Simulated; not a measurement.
Run report: CaSi$_{2}$, geometry relaxation (part 1 of 2)

System: CaSi$_{2}$ (P6/mmm, 3 atoms in the cell).
Method: DFT PBE, scalar-relativistic, plane waves, PAW, no spin polarisation.

The structure was built on a prototype by a generator; it need not be a known phase. Figures and captions count atoms from 1; the log counts them from 0 in places.

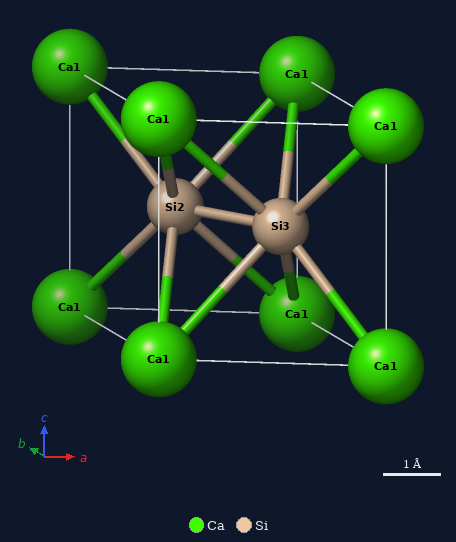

*The structure as given in the input (ball-and-stick view of the cell of the calculation, seen slightly off an axis; atoms are numbered from 1 in the order of the input). An atom can appear more than once, as a periodic image.*

**Summary**

| quantity | value |
| --- | --- |
| outcome | converged |
| space group (tolerance 0.01 Å) | P6/mmm (191) |
| electrons treated | 18 |
| free energy | −3089.3983 eV |
| Fermi energy | 8.343 eV |
| gap on the k-point mesh | none (metallic) |
| pressure | 0.00 GPa |
| final volume | 61.55 Å³ |
| largest force (length of the vector) at the end | under 0.001 eV/Å |
| final cell | a = 4.092 Å, b = 4.092 Å, c = 4.245 Å, α = 90.00°, β = 90.00°, γ = 120.00° |
| hardware | 2 threads of Arm Neoverse V2, 24 GiB of memory available, shared host |
| wall time | 9.5 s (CPU time 18 s) |
| peak memory | 0.36 GiB |

**The input**
```yaml
crystal:
  lattice:
    - [4.080298383, 0.0, 0.0]
    - [-2.0401491915, 3.5336420547, 0.0]
    - [0.0, 0.0, 4.4179922957]
  atoms:
    - { symbol: Ca, position: [0.0, 0.0, 0.0] }
    - { symbol: Si, position: [0.3333333333, 0.6666666667, 0.5] }
    - { symbol: Si, position: [0.6666666667, 0.3333333333, 0.5] }
basis:
  ecutwfc: 420
  ecutrho_ratio: 4
kpoints:
  mp_grid: { grid: [10, 10, 8] }
hamiltonian:
  xc: pbe
scf:
  occupations: { method: gaussian, width: 0.05 }
output:
  forces: true
  stress: true
  eigenvalues: true
relax:
  f_tol: 0.01
  max_steps: 60
  cell: { stress_tol: 0.04 }
```

Run as:
```bash
dft run input.yaml --threads 2 --pin off --max-ram 2662MiB --backend cpu --events-out ev --progress --plain --runs-dir out
```

**What the program printed**
```
Engine: dft, aarch64-unknown-linux-gnu
Pseudopotentials: kind: paw
Pseudopotential: Ca, paw, valence charge 10, recommended cutoff 420 eV (normal), Ca.paw
Pseudopotential: Si, paw, valence charge 4, recommended cutoff 420 eV (normal), Si.paw
Functional definition: PBE
  parameter kappa = 0.804
  parameter beta = 0.06672455060314922
  exchange = pbe_x(kappa = kappa, mu = beta*pi^2/3)
  correlation = pbe_c(beta = beta)
Crystal: 3 atoms, lattice volume = 63.700 Å³
Basis set: ecut = 420 eV, 1215 PW (Γ), exchange–correlation on 60×60×60 points (8 copies of the dense FFT grid, shifted against one another)
Bands: 13, of which v1, the nominal top of the filled ones, is band 9 counted from 1 (8 counted from 0)
Symmetry: 24 space group operations
Space group: P6/mmm (ITA 191), of the structure as read, at distance tolerance 4.0e-5 Å
k-points: 70 of 800
Non-local potential: Ca, projectors of the file, l = 0: 3, l = 1: 2, l = 2: 2
Non-local potential: Si, projectors of the file, l = 0: 2, l = 1: 2, l = 2: 2
PAW form: soft (Blöchl's): semilocal exchange-correlation on the pseudo side does not see the compensation charge
PAW one-centre angular grid: Ca, 110 points (default); XC on 64 Gauss nodes
PAW one-centre angular grid: Si, 110 points (default); XC on 64 Gauss nodes
Initial density: superposition of atomic densities (neutral atoms: chi_scale 0, normalization atom), corrected by the library's trained network
Initial wavefunctions: pseudopotential atomic-orbital guess
Functional: x = pbe(κ = 0.804, μ = 0.2195149727645171), c = pbe(β = 0.06672455060314922)
SCF iter   1: F=—  HF=-3089.383974 eV  |F-HF|=—  |Δ(HF+E_count)|=         —  Δρ=3.20e-3  dr2=2.39e-2  ethr=1.77e-3  ⟨swp⟩=7.0  Hψ=6468  notcnv=0
preconditioner: auto → none  [metal: Δε(μ)=0.012 eV  Ē_g=7.166 eV  σ=0.050 eV  W_gap=0.13  n_scr=8 (ndim 8)  ℏωp=14.7 eV  f_vac=0.000  D(μ)=1.94/eV (n_scr^D=20)  sad-step TF]
SCF iter   2: F=—  HF=-3089.379039 eV  |F-HF|=—  |Δ(HF+E_count)|=   4.94e-3  Δρ=1.93e-3  dr2=9.30e-3  ethr=1.33e-4  ⟨swp⟩=2.0  Hψ=1622  notcnv=0  defer=3
SCF iter   3: F=—  HF=-3089.376170 eV  |F-HF|=—  |Δ(HF+E_count)|=   2.87e-3  Δρ=2.85e-4  dr2=8.22e-5  ethr=5.17e-5  ⟨swp⟩=2.1  Hψ=1484  notcnv=0  defer=3
SCF iter   4: F=—  HF=-3089.376128 eV  |F-HF|=—  |Δ(HF+E_count)|=   4.14e-5  Δρ=6.79e-5  dr2=2.22e-6  ethr=4.57e-7  ⟨swp⟩=2.1  Hψ=1537  notcnv=0  defer=3
iter 5 did not close the SCF: its close was put off for the readings that it lacked (scf_convergence_deferred on its scf_iter line)
SCF iter   5: F=-3089.376128 eV  HF=-3089.376128 eV  |F-HF|=3.22e-8  |Δ(HF+E_count)|=   2.44e-7  Δρ=9.90e-6  dr2=9.24e-8  ethr=1.23e-8  ⟨swp⟩=2.0  Hψ=1454  notcnv=0  defer=3
SCF iter   6: F=-3089.376128 eV  HF=-3089.376128 eV  |F-HF|=1.12e-8  |Δ(HF+E_count)|=   1.22e-8  Δρ=3.02e-6  dr2=1.47e-8  ethr=5.13e-10  ⟨swp⟩=2.7  Hψ=3445  notcnv=0
the search or the solves at the SCF's close seem to have found levels that the self-consistency loop had missed (the run counts 1). By its estimate they hold under 1e-12 electrons; where the run keeps them, the occupations were computed again with them
SCF 1 converged in 6 iterations: F = -3089.376128 eV  dr2 = 1.47e-8
  greatest PAW one-centre occupation: 0.995 electrons in one spin orbital (limit 2), on the Ca atom at site 0 (counted from 0), in its partial waves of l = 0
relax step   1: F+E_penalty+E_count = -3089.37612800 eV  Δ(F+E_penalty+E_count) = +0.000e0 eV  max|allowed force component| = 1.480e-16 eV/Å  Δτ_max = 0.0000 Å  P = -1.606 GPa  Ω = 63.700 Å³  (6 SCF iters, dr2 threshold 1.00e-7 eV, accepted)
Crystal: 3 atoms, lattice volume = 61.544 Å³
Basis set: ecut = 420 eV, 1203 PW (Γ), exchange–correlation on 60×60×60 points (8 copies of the dense FFT grid, shifted against one another)
Initial density: handed on by an earlier stage of this run
Initial wavefunctions: those handed on with the density
iter 1 solved again at ethr=1.50e-5 eV; its pass at ethr=3.10e-3 eV (dr2=2.70e-3 eV) is discarded
SCF iter   1: F=—  HF=-3089.397864 eV  |F-HF|=—  |Δ(HF+E_count)|=         —  Δρ=1.44e-3  dr2=2.76e-3  ethr=1.50e-5  ⟨swp⟩=2.0  Hψ=7223  notcnv=0
preconditioner: auto → none  [metal: Δε(μ)=0.018 eV  Ē_g=7.334 eV  σ=0.050 eV  W_gap=0.20  n_scr=8 (ndim 8)  ℏωp=15.0 eV  f_vac=0.000  D(μ)=1.22/eV (n_scr^D=8)]
SCF iter   2: F=—  HF=-3089.397021 eV  |F-HF|=—  |Δ(HF+E_count)|=   8.43e-4  Δρ=6.02e-4  dr2=2.04e-4  ethr=1.50e-5  ⟨swp⟩=2.2  Hψ=1584  notcnv=0
SCF iter   3: F=—  HF=-3089.396963 eV  |F-HF|=—  |Δ(HF+E_count)|=   5.88e-5  Δρ=2.56e-4  dr2=2.23e-5  ethr=1.13e-6  ⟨swp⟩=2.9  Hψ=1542  notcnv=0
SCF iter   4: F=—  HF=-3089.396969 eV  |F-HF|=—  |Δ(HF+E_count)|=   6.19e-6  Δρ=7.59e-5  dr2=1.70e-6  ethr=1.24e-7  ⟨swp⟩=2.6  Hψ=1510  notcnv=0
SCF iter   5: F=-3089.396970 eV  HF=-3089.396970 eV  |F-HF|=2.92e-8  |Δ(HF+E_count)|=   1.20e-6  Δρ=1.04e-5  dr2=3.05e-8  ethr=1.67e-9  ⟨swp⟩=5.2  Hψ=4496  notcnv=0
SCF 2 converged in 5 iterations: F = -3089.396970 eV  dr2 = 3.05e-8
relax step   2: F+E_penalty+E_count = -3089.39697007 eV  Δ(F+E_penalty+E_count) = -2.084e-2 eV  max|allowed force component| = 1.295e-16 eV/Å  Δτ_max = 0.0000 Å  P = +0.128 GPa  Ω = 61.544 Å³  energy of the carried Pulay correction = +2.454e-4 eV  (5 SCF iters, dr2 threshold 3.00e-7 eV, accepted)
Crystal: 3 atoms, lattice volume = 61.278 Å³
Basis set: ecut = 420 eV, 1191 PW (Γ), exchange–correlation on 60×60×60 points (8 copies of the dense FFT grid, shifted against one another)
iter 1 solved again at ethr=7.88e-7 eV; its pass at ethr=3.10e-3 eV (dr2=1.42e-4 eV) is discarded
SCF iter   1: F=—  HF=-3089.398133 eV  |F-HF|=—  |Δ(HF+E_count)|=         —  Δρ=4.03e-4  dr2=1.49e-4  ethr=7.88e-7  ⟨swp⟩=2.3  Hψ=6905  notcnv=0
preconditioner: auto → none  [metal: Δε(μ)=0.027 eV  Ē_g=7.357 eV  σ=0.050 eV  W_gap=0.29  n_scr=8 (ndim 8)  ℏωp=15.0 eV  f_vac=0.000  D(μ)=1.02/eV (n_scr^D=2)]
SCF iter   2: F=—  HF=-3089.398079 eV  |F-HF|=—  |Δ(HF+E_count)|=   5.33e-5  Δρ=1.59e-4  dr2=1.25e-5  ethr=7.88e-7  ⟨swp⟩=2.1  Hψ=1275  notcnv=0
SCF iter   3: F=—  HF=-3089.398078 eV  |F-HF|=—  |Δ(HF+E_count)|=   9.06e-7  Δρ=7.03e-5  dr2=1.87e-6  ethr=6.93e-8  ⟨swp⟩=2.8  Hψ=1524  notcnv=0
SCF iter   4: F=-3089.398079 eV  HF=-3089.398079 eV  |F-HF|=6.75e-8  |Δ(HF+E_count)|=   5.89e-7  Δρ=1.67e-5  dr2=8.47e-8  ethr=1.67e-9  ⟨swp⟩=5.8  Hψ=4631  notcnv=0
SCF 3 converged in 4 iterations: F = -3089.398079 eV  dr2 = 8.47e-8
relax step   3: F+E_penalty+E_count = -3089.39807892 eV  Δ(F+E_penalty+E_count) = -1.109e-3 eV  max|allowed force component| = 2.837e-16 eV/Å  Δτ_max = 0.0000 Å  P = +0.304 GPa  Ω = 61.278 Å³  energy of the carried Pulay correction = +2.787e-4 eV  (4 SCF iters, dr2 threshold 3.00e-7 eV, accepted)
Crystal: 3 atoms, lattice volume = 61.488 Å³
iter 1 solved again at ethr=1.97e-7 eV; its pass at ethr=3.10e-3 eV (dr2=3.55e-5 eV) is discarded
SCF iter   1: F=—  HF=-3089.398463 eV  |F-HF|=—  |Δ(HF+E_count)|=         —  Δρ=2.95e-4  dr2=4.27e-5  ethr=1.97e-7  ⟨swp⟩=2.6  Hψ=6931  notcnv=0
preconditioner: auto → none  [metal: Δε(μ)=0.033 eV  Ē_g=7.344 eV  σ=0.050 eV  W_gap=0.36  n_scr=8 (ndim 8)  ℏωp=15.0 eV  f_vac=0.000  D(μ)=0.93/eV (n_scr^D=2)]
SCF iter   2: F=—  HF=-3089.398438 eV  |F-HF|=—  |Δ(HF+E_count)|=   2.53e-5  Δρ=1.33e-4  dr2=7.65e-6  ethr=1.97e-7  ⟨swp⟩=1.8  Hψ=1257  notcnv=0
SCF iter   3: F=-3089.398437 eV  HF=-3089.398437 eV  |F-HF|=3.20e-8  |Δ(HF+E_count)|=   1.61e-6  Δρ=1.25e-5  dr2=8.48e-8  ethr=1.67e-9  ⟨swp⟩=3.2  Hψ=3778  notcnv=0
SCF 4 converged in 3 iterations: F = -3089.398437 eV  dr2 = 8.48e-8
relax step   4: F+E_penalty+E_count = -3089.39843650 eV  Δ(F+E_penalty+E_count) = -3.576e-4 eV  max|allowed force component| = 1.419e-16 eV/Å  Δτ_max = 0.0000 Å  P = +0.046 GPa  Ω = 61.488 Å³  energy of the carried Pulay correction = +2.576e-4 eV  (3 SCF iters, dr2 threshold 3.00e-7 eV, accepted)
Crystal: 3 atoms, lattice volume = 61.546 Å³
iter 1 solved again at ethr=2.25e-8 eV; its pass at ethr=3.10e-3 eV (dr2=4.06e-6 eV) is discarded
SCF iter   1: F=—  HF=-3089.398464 eV  |F-HF|=—  |Δ(HF+E_count)|=         —  Δρ=5.32e-5  dr2=4.03e-6  ethr=2.25e-8  ⟨swp⟩=2.0  Hψ=6550  notcnv=0
preconditioner: auto → none  [metal: Δε(μ)=0.033 eV  Ē_g=7.342 eV  σ=0.050 eV  W_gap=0.36  n_scr=8 (ndim 8)  ℏωp=15.0 eV  f_vac=0.000  D(μ)=0.93/eV (n_scr^D=2)]
SCF iter   2: F=—  HF=-3089.398448 eV  |F-HF|=—  |Δ(HF+E_count)|=   1.62e-5  Δρ=1.93e-5  dr2=2.88e-7  ethr=2.24e-8  ⟨swp⟩=2.1  Hψ=1293  notcnv=0
SCF iter   3: F=—  HF=-3089.398447 eV  |F-HF|=—  |Δ(HF+E_count)|=   7.74e-8  Δρ=8.08e-6  dr2=2.33e-8  ethr=1.25e-10  ⟨swp⟩=5.7  Hψ=4484  notcnv=0
SCF iter   4: F=-3089.398447 eV  HF=-3089.398447 eV  |F-HF|=8.34e-10  |Δ(HF+E_count)|=   4.86e-9  Δρ=2.04e-6  dr2=1.10e-9  ethr=1.25e-10  ⟨swp⟩=4.0  Hψ=2985  notcnv=0
SCF 5 converged in 4 iterations: F = -3089.398447 eV  dr2 = 1.10e-9
relax step   5: F+E_penalty+E_count = -3089.39844744 eV  Δ(F+E_penalty+E_count) = -1.094e-5 eV  max|allowed force component| = 3.022e-16 eV/Å  Δτ_max = 0.0000 Å  P = +0.006 GPa  Ω = 61.546 Å³  energy of the carried Pulay correction = +2.507e-4 eV  (4 SCF iters, dr2 threshold 2.26e-8 eV, accepted)
Initial wavefunctions: pseudopotential atomic-orbital guess (no wavefunctions were taken with the density)
iter 1 solved again at ethr=1.27e-7 eV; its pass at ethr=3.10e-3 eV (dr2=2.29e-5 eV) is discarded
SCF iter   1: F=—  HF=-3089.398304 eV  |F-HF|=—  |Δ(HF+E_count)|=         —  Δρ=2.74e-5  dr2=4.77e-8  ethr=1.27e-7  ⟨swp⟩=3.4  Hψ=8998  notcnv=0
preconditioner: auto → none  [metal: Δε(μ)=0.033 eV  Ē_g=7.341 eV  σ=0.050 eV  W_gap=0.36  n_scr=8 (ndim 8)  ℏωp=15.0 eV  f_vac=0.000  D(μ)=0.93/eV (n_scr^D=2)]
SCF iter   2: F=—  HF=-3089.398290 eV  |F-HF|=—  |Δ(HF+E_count)|=   1.35e-5  Δρ=1.36e-5  dr2=1.12e-8  ethr=2.65e-10  ⟨swp⟩=2.0  Hψ=1532  notcnv=0
SCF iter   3: F=—  HF=-3089.398290 eV  |F-HF|=—  |Δ(HF+E_count)|=   1.17e-7  Δρ=9.35e-7  dr2=6.74e-10  ethr=6.21e-11  ⟨swp⟩=2.0  Hψ=1544  notcnv=0
SCF iter   4: F=—  HF=-3089.398290 eV  |F-HF|=—  |Δ(HF+E_count)|=  1.47e-10  Δρ=3.73e-7  dr2=5.23e-11  ethr=3.74e-12  ⟨swp⟩=2.5  Hψ=1407  notcnv=0
SCF iter   5: F=-3089.398290 eV  HF=-3089.398290 eV  |F-HF|=6.82e-12  |Δ(HF+E_count)|=  3.23e-11  Δρ=1.30e-7  dr2=3.01e-12  ethr=1.00e-12  ⟨swp⟩=5.2  Hψ=3764  notcnv=0
SCF 6 converged in 5 iterations: F = -3089.398290 eV  dr2 = 3.01e-12
relax step   6: F+E_penalty+E_count = -3089.39829032 eV  Δ(F+E_penalty+E_count) = +1.571e-4 eV  max|allowed force component| = 2.837e-16 eV/Å  Δτ_max = 0.0000 Å  P = +0.000 GPa  Ω = 61.546 Å³  stress off target by 1.92e-2 GPa  SCF on the basis re-selected at this cell (its energy is not comparable with the rows above)  (5 SCF iters)
```
